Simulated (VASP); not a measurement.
## Geometry relaxation, with input and output: ZrO

The run: geometry relaxation of ZrO (Cmmm, 2 atoms in the cell). Method and program: Kohn-Sham DFT of a periodic cell, LDA, VASP PAW LDA potentials, recommended, no spin polarisation (VASP 6.6.1).

The structure was made by a generator; it need not be a known phase.

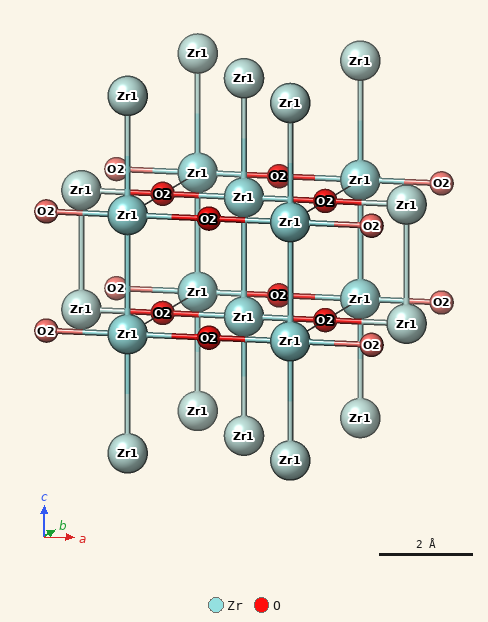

The structure as given in the input (ball-and-stick view of the cell 2 times as large as that of the calculation, set on its symmetry axes, seen slightly off an axis; neighbours outside the cell are drawn fainter; atoms are numbered from 1 in the order of the input).

### Summary

| quantity | value |
| --- | --- |
| outcome | converged |
| space group (tolerance 0.01 Å) | Cmmm (65) |
| electrons treated | 18 |
| free energy | −16.7655 eV |
| Fermi energy | 9.029 eV |
| gap on the k-point mesh | none (metallic) |
| pressure | 52.50 GPa |
| final volume | 27.94 Å³ |
| largest force (length of the vector) | under 0.001 eV/Å |
| hardware | 1 thread of Intel Xeon @ 2.90GHz (Ice Lake), 192 GiB of memory available, shared host |
| wall time | 40 s |
| peak memory | 0.17 GiB |

### INCAR
```
SYSTEM = ZrO
ALGO = Normal ; EDIFF = 1E-6
EDIFFG = -0.01 ; ENCUT = 520
GGA = CA ; IBRION = 2
ISIF = 2 ; ISMEAR = 0
LASPH = .True. ; LCHARG = .False.
LREAL = .False. ; LWAVE = .False.
NELM = 100 ; NSW = 40
PREC = Accurate ; SIGMA = 0.05
```

### KPOINTS
```
k-points
0
Gamma
  9 9 10
  0 0 0
```

### POSCAR
```
ZrO
1.0
    1.8266398600     -2.9188492700      0.0000000000
    1.8266398600      2.9188492700      0.0000000000
    0.0000000000      0.0000000000      2.6199383700
Zr O
1 1
Direct
    0.0000000000      0.0000000000      0.0000000000
    0.5000000000      0.5000000000      0.0000000000
```

Launch command:
```bash
cat potpaw_LDA.64/Zr_sv/POTCAR potpaw_LDA.64/O/POTCAR > POTCAR
mpirun -np 1 vasp_std > vasp.out
```

### OSZICAR
```
N       E                     dE             d eps       ncg     rms          rms(c)
DAV:   1     0.154719300372E+03    0.15472E+03   -0.10679E+04  3900   0.141E+03
DAV:   2    -0.114432955982E+02   -0.16616E+03   -0.15927E+03  4919   0.368E+02
DAV:   3    -0.194198579835E+02   -0.79766E+01   -0.78630E+01  5271   0.772E+01
DAV:   4    -0.197285900038E+02   -0.30873E+00   -0.30866E+00  5042   0.132E+01
DAV:   5    -0.197326144717E+02   -0.40245E-02   -0.40244E-02  5070   0.147E+00    0.330E+01
DAV:   6    -0.169001997874E+02    0.28324E+01   -0.13230E+01  4155   0.336E+01    0.147E+01
DAV:   7    -0.167913073395E+02    0.10889E+00   -0.88138E-01  4045   0.881E+00    0.979E+00
DAV:   8    -0.167663387188E+02    0.24969E-01   -0.98577E-02  4685   0.330E+00    0.893E-01
DAV:   9    -0.167655527770E+02    0.78594E-03   -0.85397E-03  4829   0.783E-01    0.281E-01
DAV:  10    -0.167655389025E+02    0.13874E-04   -0.73855E-04  4877   0.326E-01    0.134E-01
DAV:  11    -0.167655314113E+02    0.74912E-05   -0.69115E-05  4569   0.951E-02    0.240E-02
DAV:  12    -0.167655296408E+02    0.17705E-05   -0.64792E-06  4238   0.322E-02    0.268E-03
DAV:  13    -0.167655296386E+02    0.22301E-08   -0.23075E-07  2030   0.527E-03
   1 F= -.16765530E+02 E0= -.16764996E+02  d E =-.167655E+02
```

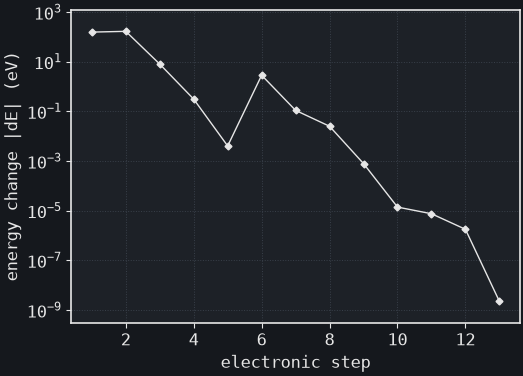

Convergence of the self-consistent field: energy change |dE| against the electronic step. It takes 13 electronic steps. The density is held fixed in the first few steps, and dE rises again when its update begins.

### Parts of OUTCAR
```
SYSTEM = ZrO
   EDIFF = 1E-6
   EDIFFG = -0.01
   ENCUT = 520
   GGA = CA
   IBRION = 2
   ISIF = 2
   ISMEAR = 0
   LASPH = .True.
   LREAL = .False.
   NELM = 100
   NSW = 40
   PREC = Accurate

 ion  position               nearest neighbor table
   1  0.000  0.000  0.000-   2 1.83   2 1.83   2 2.92   2 2.92
   2  0.500  0.500  0.000-   1 1.83   1 1.83   1 2.92   1 2.92

  LATTYP: Found a base centered orthorhombic cell.
 ALAT       =     3.6532797200
 B/A-ratio  =     1.5979336343
 C/A-ratio  =     0.7171469394

  Lattice vectors:

 A1 = (   1.8266398600,  -2.9188492700,   0.0000000000)
 A2 = (   1.8266398600,   2.9188492700,   0.0000000000)
 A3 = (   0.0000000000,   0.0000000000,   2.6199383700)

Analysis of symmetry for initial positions (statically):
=====================================================================
 Subroutine PRICEL returns:
 Original cell was already a primitive cell.

 Routine SETGRP: Setting up the symmetry group for a
 base centered orthorhombic supercell.

 Subroutine GETGRP returns: Found  8 space group operations
 (whereof  8 operations were pure point group operations)
 out of a pool of  8 trial point group operations.

The static configuration has the point symmetry D_2h.

Analysis of symmetry for dynamics (positions and initial velocities):
=====================================================================
 Subroutine PRICEL returns:
 Original cell was already a primitive cell.

 Routine SETGRP: Setting up the symmetry group for a
 base centered orthorhombic supercell.

 Subroutine GETGRP returns: Found  8 space group operations
 (whereof  8 operations were pure point group operations)
 out of a pool of  8 trial point group operations.

The dynamic configuration has the point symmetry D_2h.

 Subroutine INISYM returns: Found  8 space group operations
 (whereof  8 operations are pure point group operations),
 and found     1 'primitive' translations

----------------------------------------------------------------------------------------

                                     Primitive cell

  volume of cell :      27.9374

  direct lattice vectors                    reciprocal lattice vectors
     1.826639860 -2.918849270  0.000000000     0.273726645 -0.171300384  0.000000000
     1.826639860  2.918849270  0.000000000     0.273726645  0.171300384  0.000000000
     0.000000000  0.000000000  2.619938370     0.000000000  0.000000000  0.381688368

  length of vectors
     3.443297001  3.443297001  2.619938370     0.322908807  0.322908807  0.381688368

  position of ions in fractional coordinates (direct lattice)
     0.000000000  0.000000000  0.000000000
     0.500000000  0.500000000  0.000000000

  ion indices of the primitive-cell ions
   primitive index   ion index
                 1           1
                 2           2

----------------------------------------------------------------------------------------

 KPOINTS: k-points

Automatic generation of k-mesh.
 Grid dimensions read from file:
 generate k-points for:    9    9   10

 Generating k-lattice:

  Cartesian coordinates                     Fractional coordinates (reciprocal lattice)
     0.030414072 -0.019033376  0.000000000     0.111111111  0.000000000  0.000000000
     0.030414072  0.019033376  0.000000000     0.000000000  0.111111111  0.000000000
     0.000000000  0.000000000  0.038168837     0.000000000  0.000000000  0.100000000

  Length of vectors
     0.035878756  0.035878756  0.038168837

  Shift w.r.t. Gamma in fractional coordinates (k-lattice)
     0.000000000  0.000000000  0.000000000

 Subroutine IBZKPT returns following result:
 ===========================================

 Found    150 irreducible k-points:

 Following reciprocal coordinates:
            Coordinates               Weight
  0.000000  0.000000  0.000000      1.000000
  0.111111 -0.000000  0.000000      4.000000
  0.222222 -0.000000  0.000000      4.000000
  0.333333 -0.000000  0.000000      4.000000
  0.444444 -0.000000  0.000000      4.000000
  0.111111  0.111111  0.000000      2.000000
  0.222222  0.111111  0.000000      4.000000
  0.333333  0.111111  0.000000      4.000000
  0.444444  0.111111  0.000000      4.000000
 -0.444444  0.111111  0.000000      4.000000
 -0.333333  0.111111  0.000000      4.000000
 -0.222222  0.111111  0.000000      4.000000
 -0.111111  0.111111  0.000000      2.000000
  0.222222  0.222222  0.000000      2.000000
  0.333333  0.222222  0.000000      4.000000
  0.444444  0.222222  0.000000      4.000000
 -0.444444  0.222222  0.000000      4.000000
 -0.333333  0.222222  0.000000      4.000000
 -0.222222  0.222222  0.000000      2.000000
  0.333333  0.333333  0.000000      2.000000
  0.444444  0.333333  0.000000      4.000000
 -0.444444  0.333333  0.000000      4.000000
 -0.333333  0.333333  0.000000      2.000000
  0.444444  0.444444  0.000000      2.000000
 [... further k-points ...]
   k-points           NKPTS =    150   k-points in BZ     NKDIM =    150   number of bands    NBANDS=     13
   number of dos      NEDOS =    301   number of ions     NIONS =      2
   total plane-waves  NPLWV =  15680
   dimension x,y,z NGX =    28 NGY =   28 NGZ =   20
   dimension x,y,z NGXF=    56 NGYF=   56 NGZF=   40
   ions per type =               1   1
   NGX,Y,Z   is equivalent  to a cutoff of  13.52, 13.52, 12.69 a.u.
   NGXF,Y,Z  is equivalent  to a cutoff of  27.04, 27.04, 25.38 a.u.
 SYSTEM =  ZrO
   PREC   = accura    normal or accurate (medium, high low for compatibility)
   ISTART =      0    job   : 0-new  1-cont  2-samecut
   ICHARG =      2    charge: 1-file 2-atom 10-const
   ISPIN  =      1    spin polarized calculation?
   LNONCOLLINEAR =      F non collinear calculations
   LSORBIT =      F    spin-orbit coupling
   LASPH  =      T    aspherical Exc in radial PAW
   ENCUT  =  520.0 eV  38.22 Ry    6.18 a.u.   6.40  6.40  4.87*2*pi/ulx,y,z
   NELM   =    100;   NELMIN=  2; NELMDL= -5     # of ELM steps
   EDIFF  = 0.1E-05   stopping-criterion for ELM
   LREAL  =      F    real-space projection
   EDIFFG = -.1E-01   stopping-criterion for IOM
   NSW    =     40    number of steps for IOM
   IBRION =      2    ionic relax: 0-MD 1-quasi-New 2-CG
   NFREE  =      1    steps in history (QN), initial steepest desc. (CG)
   ISIF   =      2    stress and relaxation
   ISYM   =      2    0-nonsym 1-usesym 2-fastsym
   POTIM  = 0.5000    time-step for ionic-motion
   TEBEG  =    0.0;   TEEND  =   0.0 temperature during run
   PSTRESS=    0.0 pullay stress
   NELECT =      18.0000    total number of electrons
   NUPDOWN=      -1.0000    fix difference up-down
   EMIN   =  10.00;   EMAX   =-10.00  energy-range for DOS
   EFERMI =   0.00;   METHOD = LEGACY
   ISMEAR =     0;   SIGMA  =   0.05  broadening in eV -4-tet -1-fermi 0-gaus
   EFERMI_NEDOS =   21; number of points for ismear=-14 and -15
   IALGO  =     38    algorithm
   IMIX   =      4    mixing-type and parameters
     AMIX     =   0.40;   BMIX     =  1.00
     AMIX_MAG =   1.60;   BMIX_MAG =  1.00
  volume/ion in A,a.u.               =      13.97        94.27
  Fermi-wavevector in a.u.,A,eV,Ry     =   1.413960  2.671997 27.201893  1.999283
  Thomas-Fermi vector in A             =   2.535552
   LORBIT       =      0    0 simple, 1 ext, 2 COOP (PROOUT), +10 PAW based schemes
   GGA     = CA    functional components
   LHFCALC =     F    Hartree Fock is set to
   AEXX    =    0.0000 exact exchange contribution
   IVDW    =     0    specifies the selected vdW correction
   LEPSILON=     F    determine dielectric tensor
   LRPA    =     F    only Hartree local field effects (RPA)
 conjugate gradient relaxation of ions
 non-spin polarized calculation
 Gauss-broadening in eV      SIGMA  =   0.05
  energy-cutoff  :      520.00
  volume of cell :       27.94
 maximum number of plane-waves:       776
 NGX is ok and might be reduce to    28
   NGX = 13   NGY = 13   NGZ =  9

 number of electron      18.0000002 magnetization

 Free energy of the ion-electron system (eV)
  ---------------------------------------------------
  ext. energy  EPLUGINS =         0.00000000
  ---------------------------------------------------
  free energy    TOTEN  =       -16.76552964 eV

  energy without entropy =      -16.76446246  energy(sigma->0) =      -16.76499605

 E-fermi :   9.0293     XC(G=0): -11.7158     alpha+bet :-15.8553

 val. band max:        8.9885080887   @ k =   0.1111  -0.0000   0.5000
 cond. band min:       9.0455798589   @ k =   0.1111  -0.0000   0.4000
 fundamental gap:      0.0570717702
 Fermi energy:         9.0292930382

 k-point     1 :       0.0000    0.0000    0.0000
  band No.  band energies     occupation
      1     -39.6109      2.00000
      2     -18.5175      2.00000
      3     -17.5920      2.00000
      4     -16.4007      2.00000
      5     -11.1320      2.00000
      6       4.0591      2.00000
      7       5.3044      2.00000
      8       6.2322      2.00000
      9       6.9316      2.00000
     10       7.4263      2.00000
     11       8.1951      2.00000
     12      14.1587      0.00000
     13      14.7313      0.00000

 k-point     2 :       0.1111   -0.0000    0.0000
  band No.  band energies     occupation
      1     -39.6047      2.00000
      2     -18.6840      2.00000
      3     -17.6136      2.00000
      4     -16.3953      2.00000
      5     -10.7486      2.00000
      6       3.5329      2.00000
      7       5.4149      2.00000
      8       6.0872      2.00000
      9       6.3659      2.00000
     10       7.6048      2.00000
     11       8.8674      2.00000
     12      14.4569      0.00000
     13      14.6668      0.00000

 k-point     3 :       0.2222   -0.0000    0.0000
  band No.  band energies     occupation
      1     -39.5892      2.00000
      2     -19.0641      2.00000
      3     -17.6631      2.00000
      4     -16.3815      2.00000
      5      -9.7612      2.00000
      6       2.6704      2.00000
      7       4.3052      2.00000
      8       5.7516      2.00000
      9       6.2791      2.00000
     10       8.1577      2.00000
     11      10.3326      0.00000
     12      14.5039      0.00000
     13      15.2120      0.00000

 k-point     4 :       0.3333   -0.0000    0.0000
  band No.  band energies     occupation
      1     -39.5714      2.00000
      2     -19.4409      2.00000
      3     -17.7150      2.00000
      4     -16.3658      2.00000
      5      -8.5345      2.00000
      6       1.9853      2.00000
      7       2.5255      2.00000
      8       5.4126      2.00000
      9       6.6475      2.00000
     10       9.1825      0.00001
     11      11.7739      0.00000
     12      14.3319      0.00000
     13      15.7717      0.00000

 k-point     5 :       0.4444   -0.0000    0.0000
  band No.  band energies     occupation
      1     -39.5598      2.00000
      2     -19.6631      2.00000
      3     -17.7476      2.00000
      4     -16.3555      2.00000
      5      -7.5973      2.00000
      6       1.2562      2.00000
      7       1.6289      2.00000
      8       5.2100      2.00000
      9       6.8675      2.00000
     10      10.5493      0.00000
     11      12.0857      0.00000
     12      14.2244      0.00000
     13      14.6981      0.00000

 [... the levels of 18 k-points are left out ...]

 k-point    24 :       0.4444    0.4444    0.0000
  band No.  band energies     occupation
      1     -39.5597      2.00000
      2     -18.7939      2.00000
      3     -18.0289      2.00000
      4     -16.3643      2.00000
      5     -10.7319      2.00000
      6       2.8427      2.00000
      7       6.0165      2.00000
      8       6.1313      2.00000
      9       6.9583      2.00000
     10      12.4290      0.00000
     11      12.8073      0.00000
     12      13.2323      0.00000
     13      13.5182      0.00000

 [... further k-points ...]

------------------------ aborting loop because EDIFF is reached ----------------------------------------

  FORCE on cell =-STRESS in cart. coord.  units (eV):
  Direction    XX          YY          ZZ          XY          YZ          ZX
  --------------------------------------------------------------------------------------
  -------------------------------------------------------------------------------------
  Total       23.1945832     -1.2787480      5.5457351     -0.0000000      0.0000000      0.0000000
  in kB     1330.1832816    -73.3347604    318.0416786     -0.0000000      0.0000000      0.0000000
  external PRESSURE =     524.9634000 kB  Pullay stress =       0.0000000 kB

 VOLUME and BASIS-vectors are now :
 -----------------------------------------------------------------------------
  energy-cutoff  :      520.00
  volume of cell :       27.94
      direct lattice vectors                 reciprocal lattice vectors
     1.826639860 -2.918849270  0.000000000     0.273726645 -0.171300384  0.000000000
     1.826639860  2.918849270  0.000000000     0.273726645  0.171300384  0.000000000
     0.000000000  0.000000000  2.619938370     0.000000000  0.000000000  0.381688368

 POSITION                                       TOTAL-FORCE (eV/Angst)
 -----------------------------------------------------------------------------------
      0.00000      0.00000      0.00000         0.000000      0.000000      0.000000
      1.82664      0.00000      0.00000        -0.000000     -0.000000      0.000000
 -----------------------------------------------------------------------------------
    total drift:                                0.000000      0.000000      0.000000

  FREE ENERGIE OF THE ION-ELECTRON SYSTEM (eV)
  ---------------------------------------------------
  free  energy   TOTEN  =       -16.7655296386 eV

  energy  without entropy=      -16.7644624645  energy(sigma->0) =      -16.76499605

 reached required accuracy - stopping structural energy minimisation
```

### CONTCAR
```
ZrO
   1.00000000000000
     1.8266398600000000   -2.9188492699999999    0.0000000000000000
     1.8266398600000000    2.9188492699999999    0.0000000000000000
     0.0000000000000000    0.0000000000000000    2.6199383699999998
  Zr              O
     1     1
Direct
     0.0000000000000000    0.0000000000000000    0.0000000000000000
     0.5000000000000000    0.5000000000000000    0.0000000000000000

  0.00000000E+00  0.00000000E+00  0.00000000E+00
  0.00000000E+00  0.00000000E+00  0.00000000E+00
```
